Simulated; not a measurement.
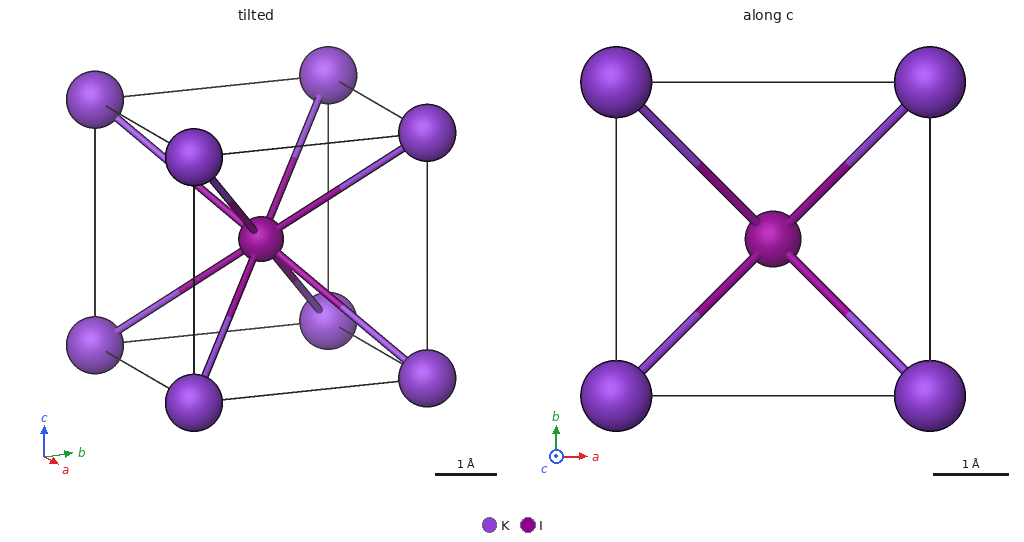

View slightly off an axis and along the c axis, drawn as a ball-and-stick model. Atoms at the boundary of the conventional unit cell (the box) are drawn once for each face, edge or corner they touch.

KI, caesium chloride (CsCl, B2) type, space group Pm-3m (No. 221), a = 4.210 Å, b = 4.210 Å, c = 4.210 Å, α = 90.00°, β = 90.00°, γ = 90.00°. The cell started as a structure type filled with these elements by a generator (whether the compound takes this form wasn't checked). The cell was then strained or its atoms displaced on purpose. It went into a calculation with the program.

This one geometry was computed with an electronic-structure code (DFT, plane waves, PAW) at three levels of theory: r2SCAN, PBE and HSE06. It was relaxed with r2SCAN and then strained.

Question: How does the band gap change with the level of theory?

Answer: PBE: a gap of 3.49 eV, indirect; r2SCAN: a gap of 4.22 eV, indirect; HSE06: a gap of 4.47 eV, indirect.

Question: Collect the results in a table.

Answer:
| level | cutoff (eV) | k-mesh of the run's cell | gap (eV) | pressure (GPa) |
| --- | --- | --- | --- | --- |
| r2SCAN | 500 | 6×6×6 | 4.22 | 1.0 |
| PBE | 420 | 6×6×6 | 3.49 | 1.4 |
| HSE06 | 420 | 4×4×4 | 4.47 | 1.2 |

Gaps are taken on the k-mesh, the band path or extra points of each run.

Wall times with 2 atoms in the input: PBE single point, 0.77 s; r2SCAN single point, 1.5 s; HSE06 single point, 15 s. They ran on 4 threads (processor not recorded). Launch command: `dft run input.yaml --threads 4 --pin off --max-ram 3686MiB --backend cpu --events-out ev --progress --plain --runs-dir out`. The times give a sense of scale, and aren't a controlled comparison. The program was a development build.
